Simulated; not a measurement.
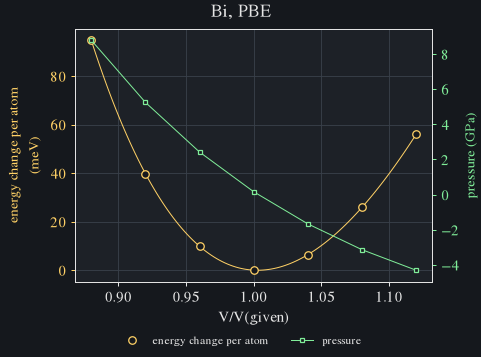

The plot gives the computed energy change per atom and pressure against V/V(given) for Bi, space group P6/mmm (No. 191).

Structure:
```cif
data_structure
_symmetry_space_group_name_H-M 'P 1'
_symmetry_Int_Tables_number 1
_cell_length_a 5.7323
_cell_length_b 5.7323
_cell_length_c 3.3745
_cell_angle_alpha 90.000
_cell_angle_beta 90.000
_cell_angle_gamma 120.000
_cell_volume 96.03
loop_
_atom_site_label
_atom_site_type_symbol
_atom_site_fract_x
_atom_site_fract_y
_atom_site_fract_z
_atom_site_occupancy
Bi1 Bi 0.00000 0.00000 0.00000 1
Bi2 Bi 0.33333 0.66667 0.50000 1
Bi3 Bi 0.66667 0.33333 0.50000 1
```

Computed with an electronic-structure code: plane-wave DFT, scalar-relativistic PAW made under PBE with cores redone for the functional, no dispersion; the given relaxed cell is scaled uniformly, energy at zero smearing counts from the unscaled cell, pressure at the given Fermi-Dirac smearing is positive in compression. Level: PBE, no spin polarisation.

- wave cutoff: 420 eV
- smearing width: 0.1 eV
- k mesh: 7×7×11

V(given) is 32.01 Å³/atom.

### How stiff is the solid, and where is its volume at rest?

A third-order Birch–Murnaghan fit gives V0 = 32.10 Å³/atom, B0 = 50 GPa and B′ = 4.4.

### Read off the course of the pressure.

It falls from 8.79 GPa at V/V(given) 0.88 to −4.31 GPa at 1.12, and changes sign near 1.00.

Timing: 7 timed runs behind this (PBE equation of state; inputs of 3 atoms) needed 7.8 to 13 s of wall time each (median 9 s), on one thread of Intel Xeon Platinum 8259CL (Skylake/Cascade Lake). Launch command: `dft run input.yaml --threads 1 --pin off --max-ram 3584MiB --backend cpu --events-out ev --progress --plain --runs-dir out`. The hosts were shared with other jobs. The program was a development build.
